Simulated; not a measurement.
Molecular dynamics, with input and output: C (part 2 of 2)

C (16 atoms in the cell); DFT r2SCAN, scalar-relativistic, plane waves, PAW, no spin polarisation; cutoff 500 eV, 4×4×4 k-mesh, Fermi–Dirac smearing of 0.24 eV. The structure was built on a prototype by a generator; it need not be a known phase. It belongs to a series of runs on one base structure; here: dynamics from the start.

Geometry of the input (Å; fractional positions):
```
0.0000  3.6285  3.6285
3.6285  0.0000  3.6285
3.6285  3.6285  0.0000
C  0.0000  0.0000  0.0000
C  0.1250  0.1250  0.1250
C  0.0000  -0.0000  0.5000
C  0.1250  0.1250  0.6250
C  0.0000  0.5000  -0.0000
C  0.1250  0.6250  0.1250
C  0.0000  0.5000  0.5000
C  0.1250  0.6250  0.6250
C  0.5000  0.0000  -0.0000
C  0.6250  0.1250  0.1250
C  0.5000  -0.0000  0.5000
C  0.6250  0.1250  0.6250
C  0.5000  0.5000  -0.0000
C  0.6250  0.6250  0.1250
C  0.5000  0.5000  0.5000
C  0.6250  0.6250  0.6250
```

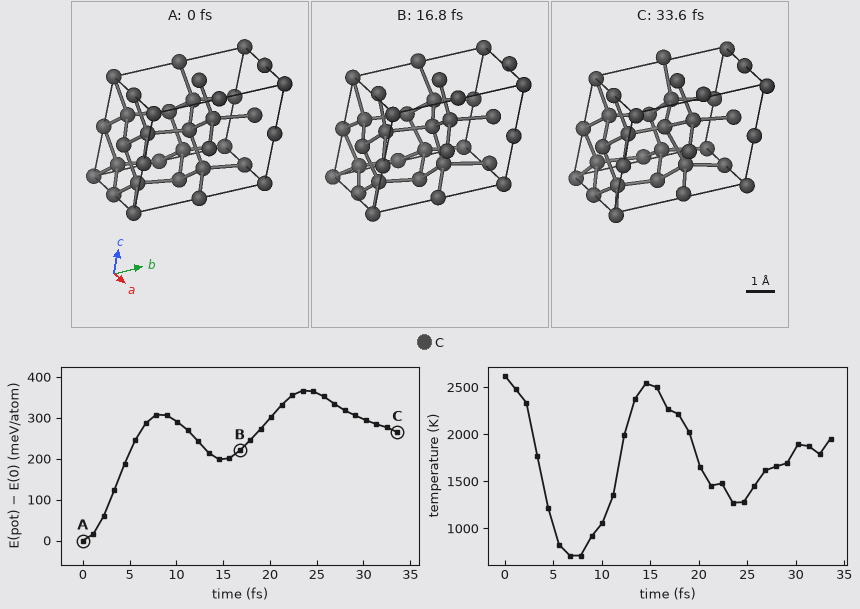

*Frames of the molecular dynamics (ball-and-stick, reduced simulation cell, seen slightly off an axis) above the curves, on which the letters mark them.*

The trajectory kept here has 31 frames over 33.6 fs. The temperature starts at 2625 K, ranges from 712 to 2625 K and averages 1724 K over the second half. The potential energy ends 265.3 meV/atom above its first value. With the common drift removed, the root-mean-square displacement is 0.13 Å, and C15 has moved furthest (0.25 Å).

```
SCF converged after 2 iterations
Free energy (F): -4020.241475 eV
Harris-Foulkes:  -4020.241475 eV  (|F-HF|=9.41e-11)
Internal energy: -4020.239922 eV  (E = F + TS)
E sigma→0 (E₀):  -4020.240699 eV
Entropy (-TS):   -0.001553 eV (-0.097 meV/atom)
Fermi energy:    14.382934 eV
--- Per-component energies (eV) ---
  E_band       = 203.293566
  E_kinetic    = 1447.549323
  E_local      = -1011.482972  (includes V_loc(G=0)·N_el)
  E_nonlocal   = 418.031673
  E_hartree    = 222.491396
  E_xc         = -759.376638
  E_vxc        = -1049.091363  (∫ρ·V_xc dr)
  E_paw        = -1609.329329  (= ΣΔE_a)
  E_vpaw       = -102.269901  (= ΣTr[D̂ρ^β])
  E_aug_tail   = 0.000071  (compensation charges beyond the density's cutoff)
  E_vtau       = 55.573966  (kinetic-family band-sum trace: ∫τ·v_τ [+ j·A + Jᵃ·Aᵃ] dr)
  E_ewald      = -2727.727067
  E_core_change = -0.396380  (= ΣΔE_core)
  E_smearing   = -0.001553  (= −TS)
  E_closure    = 0.000000  (closes the sum)
  Σ components = -4020.241475   (vs F -4020.241475, Δ=0.00e0)
--- Forces (eV/Å), atoms counted from 1 ---
  atom   1  C      0.27898489     1.24970507    -3.85295592
  atom   2  C     -0.86351999     0.30798936     4.93534788
  atom   3  C      2.37633310     0.99117244    -2.21194401
  atom   4  C     -3.79869404    -0.75135969    -1.18251022
  atom   5  C     -5.39283446     0.81959931    -2.17987319
  atom   6  C      0.27629209    -0.60423236     3.76067849
  atom   7  C      2.81850429    -0.18154892    -1.90107978
  atom   8  C      2.22657225     0.91093874     2.49786826
  atom   9  C      2.26414728    -1.46803319    -0.35426274
  atom  10  C      0.32759326     1.17994609    -0.86013731
  atom  11  C      0.94193023    -0.20727448     0.40651063
  atom  12  C     -3.81494176     6.35896908    -2.38296068
  atom  13  C      1.92532462    -4.88045316     0.96557491
  atom  14  C     -3.89530128     4.19476427    -0.32443221
  atom  15  C      3.97824650    -8.28200269     5.71095955
  atom  16  C      0.35135980     0.36183042    -3.02677851
  max |Σ_I F_I| component: 1.03e-5 eV/Å
--- MD trajectory: 30 steps, t = 0.0 → 33.6 fs ---
  final state: T = 1955.0 K   F+E_penalty+E_count = -4020.24147513 eV   E_kin = 4.043165 eV
```

**Trajectory as extended XYZ (Å, eV, eV/Å), 7 of the 31 frames kept, from step=0 to step=30**
```
16
Lattice="0.0000 3.6285 3.6285 3.6285 0.0000 3.6285 3.6285 3.6285 0.0000" Properties=species:S:1:pos:R:3:forces:R:3 step=0 time_fs=0.0 energy=-4024.48639 temperature=2625.0
C     0.0000    0.0000    0.0000    0.0000   0.0000   0.0000
C     0.9071    0.9071    0.9071    0.0000   0.0000   0.0000
C     1.8143    1.8143    0.0000    0.0000   0.0000   0.0000
C     2.7214    2.7214    0.9071    0.0000   0.0000   0.0000
C     1.8143    0.0000    1.8143    0.0000   0.0000   0.0000
C     2.7214    0.9071    2.7214    0.0000   0.0000   0.0000
C     3.6285    1.8143    1.8143    0.0000   0.0000   0.0000
C     4.5357    2.7214    2.7214    0.0000   0.0000   0.0000
C     0.0000    1.8143    1.8143    0.0000   0.0000   0.0000
C     0.9071    2.7214    2.7214    0.0000   0.0000   0.0000
C     1.8143    3.6285    1.8143    0.0000   0.0000   0.0000
C     2.7214    4.5357    2.7214    0.0000   0.0000   0.0000
C     1.8143    1.8143    3.6285    0.0000   0.0000   0.0000
C     2.7214    2.7214    4.5357    0.0000   0.0000   0.0000
C     3.6285    3.6285    3.6285    0.0000   0.0000   0.0000
C     4.5357    4.5357    4.5357    0.0000   0.0000   0.0000
16
Lattice="0.0000 3.6285 3.6285 3.6285 0.0000 3.6285 3.6285 3.6285 0.0000" Properties=species:S:1:pos:R:3:forces:R:3 step=5 time_fs=5.6 energy=-4020.56129 temperature=829.3
C    -0.0722   -0.0752    0.0732    3.7596   3.6246  -4.8458
C     0.8179    0.8935    0.8654    1.9973   0.5017   2.6551
C     1.7511    1.8801    0.0533    1.6144  -4.1398  -1.8023
C     2.6666    2.7804    0.8005   -1.4042  -3.5794   6.1299
C     1.8139   -0.0337    1.9323   -0.5762   1.2330  -4.5080
C     2.6423    0.9008    2.7485    4.2019  -0.6527  -1.6313
C     3.5952    1.7755    1.7633    0.0915   1.2090   1.3195
C     4.6002    2.6921    2.7555   -3.1176  -0.1785  -1.1886
C    -0.0599    1.8400    1.7971    4.0260  -2.3410   1.3098
C     0.9337    2.6722    2.7466   -1.1177   2.2569  -1.1697
C     1.7471    3.7604    1.7656    3.8685  -6.2127   3.2832
C     2.8472    4.4378    2.6573   -4.6312   4.0694   1.2940
C     1.9331    1.8380    3.5831   -4.3260   0.9273   2.3962
C     2.7845    2.7513    4.5787   -2.1211   0.1239  -1.1735
C     3.7123    3.6454    3.6475   -2.0320  -2.0291  -1.3757
C     4.5271    4.4869    4.5319   -0.2334   5.1874  -0.6928
16
Lattice="0.0000 3.6285 3.6285 3.6285 0.0000 3.6285 3.6285 3.6285 0.0000" Properties=species:S:1:pos:R:3:forces:R:3 step=10 time_fs=11.2 energy=-4020.16067 temperature=1353.2
C    -0.0592   -0.0486    0.0840    0.1472  -0.4858  -4.1352
C     0.8169    0.8414    0.8720    2.7281   1.6360   3.3024
C     1.7175    1.8338    0.0502    1.8784  -3.9639  -2.8425
C     2.5564    2.7348    0.7885    3.2737   0.1076   5.6329
C     1.7931   -0.0011    1.9424    0.7967  -0.7753  -4.9223
C     2.6487    0.8963    2.7688    3.9218  -0.6915  -2.1439
C     3.5577    1.7745    1.7404   -0.7657   1.7664   2.0272
C     4.5874    2.6747    2.7582   -2.3579  -0.0914  -2.0873
C     0.0347    1.7911    1.8242   -0.1194   0.1172  -0.6685
C     0.9572    2.6359    2.7543   -1.5221   3.6395  -1.1324
C     1.7159    3.7860    1.7832    3.2173  -6.1942   1.5649
C     2.8340    4.4412    2.6130   -3.2165   2.7375   2.8945
C     1.9342    1.8332    3.5786   -3.6065   1.9441   3.3040
C     2.8281    2.7913    4.5327   -2.0285  -2.6495   1.3467
C     3.7739    3.5868    3.6415   -4.8643   1.0885  -1.5496
C     4.4643    4.5526    4.5329    2.5175   1.8148  -0.5908
16
Lattice="0.0000 3.6285 3.6285 3.6285 0.0000 3.6285 3.6285 3.6285 0.0000" Properties=species:S:1:pos:R:3:forces:R:3 step=15 time_fs=16.8 energy=-4020.95687 temperature=2268.9
C    -0.0396   -0.0391   -0.0238    0.2996  -1.8313   1.7942
C     0.9033    0.8260    0.9473   -0.6961   0.5699  -1.9726
C     1.7220    1.7088   -0.0162    2.6990   0.6892  -0.7768
C     2.5178    2.6537    0.8835    4.0897   1.8445   0.2298
C     1.8231    0.0512    1.7861    2.9805  -4.2731   1.4630
C     2.7575    0.8483    2.7626   -2.7762   2.5877  -1.4100
C     3.5145    1.8191    1.8007    1.0176   0.1372   0.4769
C     4.5513    2.6342    2.7196   -0.2629   1.5638  -1.7298
C     0.1464    1.7190    1.8993   -3.9832   2.7696  -3.1254
C     0.9738    2.6888    2.7184   -1.5648   1.0986   1.4481
C     1.7509    3.6591    1.8174    0.9338  -0.2369  -1.5763
C     2.7443    4.5062    2.6163    0.1131  -0.8853   3.5515
C     1.8412    1.8658    3.6517    1.6731  -0.1463   0.6744
C     2.8832    2.8236    4.5000   -3.4134  -3.8407   1.8906
C     3.8048    3.5464    3.6215   -4.5970   4.0739  -0.4643
C     4.4469    4.6842    4.5310    3.4871  -4.1208  -0.4734
16
Lattice="0.0000 3.6285 3.6285 3.6285 0.0000 3.6285 3.6285 3.6285 0.0000" Properties=species:S:1:pos:R:3:forces:R:3 step=20 time_fs=22.4 energy=-4018.79767 temperature=1478.5
C     0.0179   -0.0622   -0.0694   -1.6704   0.9250   3.7039
C     0.9793    0.8020    0.9647   -2.8116   0.9359  -3.2947
C     1.7420    1.6148   -0.0934    0.3529   5.4009   4.6798
C     2.6180    2.6203    0.9793    0.0214   3.1882  -3.8114
C     1.9380    0.0136    1.6996    0.7935  -2.6932   4.1926
C     2.7864    0.8533    2.6974   -3.2832   1.2070   1.9610
C     3.4786    1.8950    1.8910    4.1300  -3.5351  -2.4707
C     4.5345    2.6109    2.6774    1.3900   2.9413   0.4856
C     0.1185    1.7162    1.9152   -2.3529   2.8181  -3.0282
C     0.9509    2.7762    2.7206   -1.4762  -3.8817   1.9952
C     1.7745    3.5675    1.8452    1.5192   4.1396  -2.4854
C     2.6695    4.5422    2.7413    4.5664  -4.5698  -2.8641
C     1.7477    1.9187    3.7361    5.3111  -0.3744  -2.8458
C     2.9371    2.7987    4.5308   -3.5058  -3.3449   0.0932
C     3.7886    3.5784    3.5597   -3.2271   3.2137   2.4206
C     4.4903    4.7499    4.5204    0.2426  -6.3709   1.2684
16
Lattice="0.0000 3.6285 3.6285 3.6285 0.0000 3.6285 3.6285 3.6285 0.0000" Properties=species:S:1:pos:R:3:forces:R:3 step=25 time_fs=28.0 energy=-4019.39777 temperature=1659.4
C     0.0445   -0.0690   -0.0079   -2.4268   2.4661   1.9480
C     1.0103    0.7884    0.8899   -1.6277   0.8609   1.2682
C     1.7604    1.6439   -0.0506    0.7111   4.8027   2.4812
C     2.7169    2.6683    1.0036   -2.5201   2.0843  -4.2254
C     2.0587   -0.0105    1.7637   -4.5124  -1.8930  -0.1245
C     2.7631    0.8928    2.6641   -0.8513   0.5141   4.6577
C     3.5147    1.9151    1.9195    4.0612  -3.9236  -3.2010
C     4.5326    2.6550    2.6535    2.9169   3.3303   2.7599
C     0.0678    1.7757    1.8742   -0.0323  -1.1396  -1.7781
C     0.9009    2.7635    2.7422    0.3930  -2.5905  -0.0319
C     1.7825    3.5551    1.8418    0.6624   4.0179  -1.2810
C     2.6665    4.4717    2.7993    2.7471   0.0840  -4.6675
C     1.7531    1.9913    3.7154    3.9780  -4.6744  -0.7187
C     2.9647    2.6818    4.5422   -4.3793   2.3211  -0.9412
C     3.7321    3.7259    3.5114    0.0257  -2.9637   4.6483
C     4.5110    4.7028    4.5573    0.8543  -3.2966  -0.7940
16
Lattice="0.0000 3.6285 3.6285 3.6285 0.0000 3.6285 3.6285 3.6285 0.0000" Properties=species:S:1:pos:R:3:forces:R:3 step=30 time_fs=33.6 energy=-4020.24147 temperature=1955.0
C     0.0212   -0.0448    0.1242    0.2790   1.2497  -3.8530
C     1.0106    0.8338    0.8240   -0.8635   0.3080   4.9353
C     1.7825    1.7882    0.0430    2.3763   0.9912  -2.2119
C     2.7752    2.7281    0.9908   -3.7987  -0.7514  -1.1825
C     2.0690   -0.0875    1.8383   -5.3928   0.8196  -2.1799
C     2.7313    0.9196    2.7004    0.2763  -0.6042   3.7607
C     3.5820    1.8438    1.9063    2.8185  -0.1815  -1.9011
C     4.5600    2.7358    2.6731    2.2266   0.9109   2.4979
C     0.0246    1.7643    1.8194    2.2642  -1.4680  -0.3543
C     0.8776    2.6918    2.7721    0.3276   1.1799  -0.8601
C     1.7736    3.6172    1.8364    0.9419  -0.2073   0.4065
C     2.7519    4.4290    2.7208   -3.8149   6.3590  -2.3829
C     1.8088    1.9414    3.6515    1.9253  -4.8804   0.9656
C     2.9177    2.6310    4.5154   -3.8953   4.1948  -0.3244
C     3.6834    3.8311    3.5118    3.9782  -8.2820   5.7109
C     4.5333    4.6064    4.6239    0.3514   0.3618  -3.0268
```

**Results in brief**

```csv
quantity,value
outcome,finished
mean temperature over the second half,1724 K
trajectory,"30 steps, 33.6 fs"
ensemble,nvt_langevin
temperature in the input,2800.0 K
time step,1.12 fs
space group of the start (tolerance 0.01 Å),Fd-3m (227)
electrons treated,64
potential energy (free energy of the electrons) (last step),−4020.2415 eV
Fermi energy (last step),14.383 eV
largest force (length of the vector) (last step),10.818 eV/Å
hardware,"2 threads of Arm Neoverse V2, 24 GiB of memory available, shared host"
wall time,8.7 min (CPU time 17 min)
peak memory,0.73 GiB
```

**Notes**

So short a trajectory is not equilibrated. The logged temperature at the start can lie below the typed one, since it is counted over all degrees of freedom. The mean temperature stays far from the 2800 K of the thermostat over the second half: the run isn't equilibrated.
